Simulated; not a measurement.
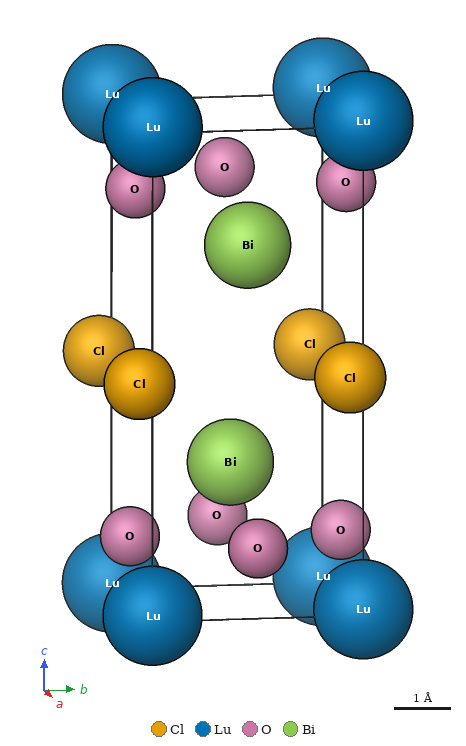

Spheres-only representation of a periodic structure, projected slightly off an axis. The wireframe shows the simulation cell.

```yaml
crystal:
  lattice:
    - [3.86449, 0.00680, 0.00278]
    - [0.00680, 3.89076, 0.00086]
    - [0.00645, 0.00199, 8.97590]
  atoms:
    - { symbol: Cl, position: [0.00529, 0.93708, 0.48784] }
    - { symbol: Lu, position: [0.01624, 0.99716, 0.01349] }
    - { symbol: O, position: [0.49704, 0.01520, 0.85245] }
    - { symbol: O, position: [0.09140, 0.51687, 0.86216] }
    - { symbol: O, position: [0.57659, 0.97471, 0.14666] }
    - { symbol: O, position: [0.99287, 0.50237, 0.14292] }
    - { symbol: Bi, position: [0.53670, 0.54027, 0.73229] }
    - { symbol: Bi, position: [0.47326, 0.47113, 0.28491] }
```

Level of theory and settings: DFT, PAW plane waves, PBEsol, plane-wave cutoff 420 eV, a 5×5×2 k-point mesh, Fermi-Dirac smearing of 0.1 eV, no spin polarisation.

Give the Bader charge of each element.

Lu +2.17 e; Bi +1.71 e; Cl -0.73 e; O -1.22 e.

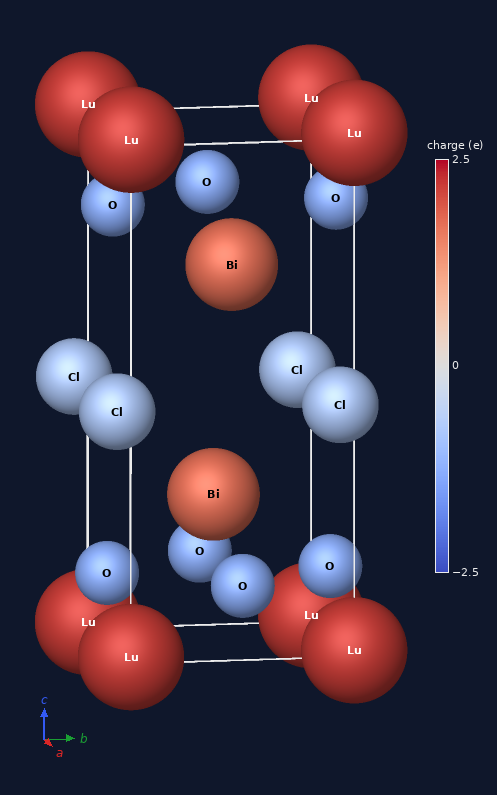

The atoms coloured by those charges.

Shown is a generated cell, made by putting these elements into a known structure type (the compound may or may not exist in this form), with the atoms shaken, as it stood before any relaxation. An electronic-structure calculation with the program was run on it.

At this level of theory the cell isn't at rest (force components up to 3.0 eV/Å), so its distances can differ from those at equilibrium, the more so the softer the solid.

Cost: the run behind this (8 atoms in its input) took 2 min (wall time) on one thread (processor not recorded). The program was a development build.
